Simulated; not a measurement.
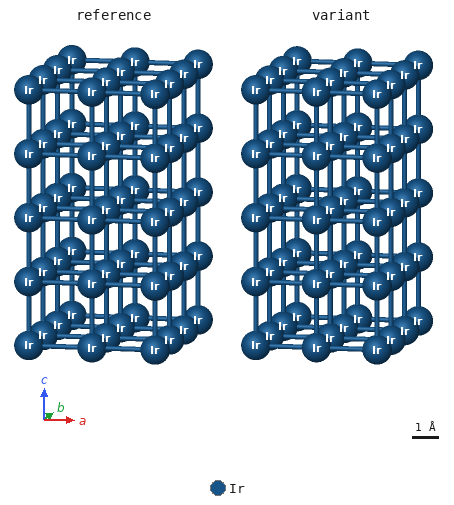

Left: a crystal of Ir (a generated structure, set up in Pm-3m). Right: the same structure after one change, at the same scale. Style: ball-and-stick. Shown: the cell of the calculation, repeated 2 × 3 × 4 with one cell outlined, slightly off an axis.

The calculation used DFT, PBE, PAW with the program's default frozen-core files, scalar-relativistic. Settings: plane-wave cutoff 420 eV; k-point mesh 14 × 14 × 14; occupations fermi dirac; smearing width 0.05 eV; no spin polarisation.

Which change leads from the left to the right?

Answer. The cell is strained by 0.0 % along c and −4.0 % across it (volume −7.8 %), the atoms keeping their fractional coordinates. No relaxation follows.

What does the change do?

Answer. Energy change: +120 meV per atom. The pressure goes from 0.0 to 25.7 GPa. The principal stresses (compression positive) are 12.4 GPa along c and 32.4 GPa across it. All forces vanish by symmetry. Among the bonded contacts that change: Ir–Ir 2.570 → 2.467 to 2.570 Å. The space group (tolerance 0.01 Å) goes from Pm-3m (No. 221) to P4/mmm (No. 123).

Of two timed runs behind this, the shorter took 4.2 s of wall time and the longer 6.4 s, on one thread (processor not recorded). The program was a development build.
